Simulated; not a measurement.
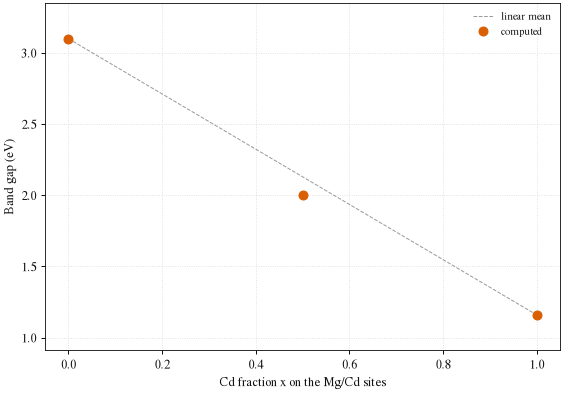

Band gap against composition for ordered alloys between MgTe (x = 0) and CdTe (x = 1) on the zincblende lattice, each cell relaxed with r2SCAN. Gaps are the smallest over the k points computed, and direct or indirect in the zone of each ordered cell. r2SCAN, built-in PAW set, no spin polarisation, no spin-orbit coupling.

**How large is the bowing?**

With b = (linear mean − gap)/[x(1 − x)], the cells give 0.5 eV for MgCdTe₂ (CuAu order).

```
   cell     x  atoms         space group  volume (Å³/atom)  gap (eV)    kind
   MgTe  0.00      2               F-43m             33.80      3.10  direct
MgCdTe₂  0.50      4  P-4m2 (CuAu order)             34.50      2.00  direct
   CdTe  1.00      2               F-43m             35.29      1.16  direct
```

The end compounds differ by 1.4 % in lattice parameter (cube root of the volume). Small ordered cells aren't random alloys; their gaps depend on the ordering. Spin-orbit coupling is left out, which matters for Te. The PAW data sets were made with another functional. LDA, GGA and most meta-GGA functionals understate gaps. The usual form of MgTe is wurtzite or NiAs-type. MgCdTe₂: the cell was built by a generator and needn't be a form met in nature.

Cost: 3 timed runs behind this (r2SCAN single point; inputs of 2 to 4 atoms) needed 2.5 to 8.5 s of wall time each, on 2 to 4 threads of Arm Neoverse V2 (where recorded). Launch command of the longest: `dft run input.yaml --threads 2 --pin off --max-ram 2211MiB --backend cpu --events-out ev --progress --plain --runs-dir out`. Some hosts were shared with other jobs. The program was a development build.
